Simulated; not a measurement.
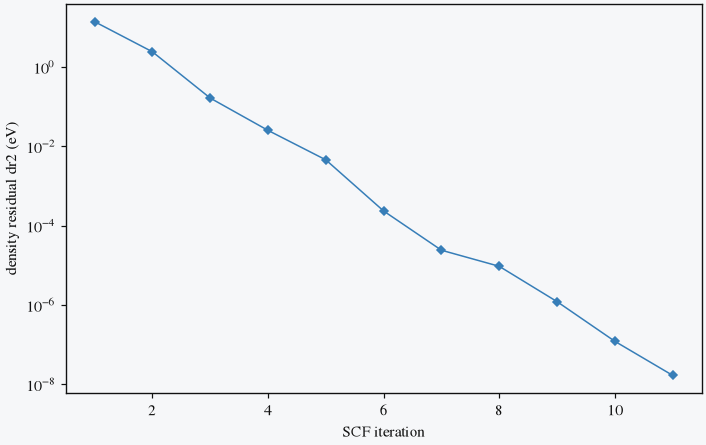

The plot shows the SCF iterations of a calculation: density residual dr2. The starting density is a sum of atomic densities corrected by a trained network.

HfN (10 atoms in the cell), run with an electronic-structure code.

```
crystal:
  lattice:
    - [3.1889117416, 0.0, 0.0]
    - [-1.5944558708, 2.7616785786, 0.0]
    - [0.0, 0.0, 13.37473528]
  atoms:
    - { symbol: Hf, position: [0.0, 0.0, -0.0015265434] }
    - { symbol: "N", position: [0.6666666667, 0.3333333333, 0.0939466904] }
    - { symbol: Hf, position: [0.3333333333, 0.6666666667, 0.1980786657] }
    - { symbol: "N", position: [0.6666666667, 0.3333333333, 0.3] }
    - { symbol: Hf, position: [0.0, 0.0, 0.4019213343] }
    - { symbol: "N", position: [0.6666666667, 0.3333333333, 0.5060533096] }
    - { symbol: Hf, position: [0.3333333333, 0.6666666667, 0.6015265434] }
    - { symbol: "N", position: [0.0, 0.0, 0.7003331869] }
    - { symbol: Hf, position: [0.6666666667, 0.3333333333, 0.8] }
    - { symbol: "N", position: [0.3333333333, 0.6666666667, 0.8996668131] }
basis:
  ecutwfc: 420
kpoints:
  mp_grid: { grid: [1, 1, 1] }
hamiltonian:
  xc: pbe
scf:
  occupations: { method: gaussian, width: 0.1 }
  max_iter: 75
output:
  forces: true
  eigenvalues: true
  stress: true
```

Command:
```bash
dft run input.yaml --threads 1 --pin off --max-ram 2560MiB --backend cpu --events-out ev --progress --plain --runs-dir out
```

Question: How did this run end?

Answer: Converged, in 11 iterations. The residual falls at every step.

Question: Is anything amiss with this input?

Answer: The input holds a fault (one k-point for a small cell). The SCF closed all the same, which doesn't make the results meaningful for the real system.

Time and hardware: the run behind this (10 atoms in its input) took 1.6 s of wall time on one thread of Arm Neoverse V1, with a peak memory of 0.31 GiB. The host was shared with other jobs. The program was a development build.
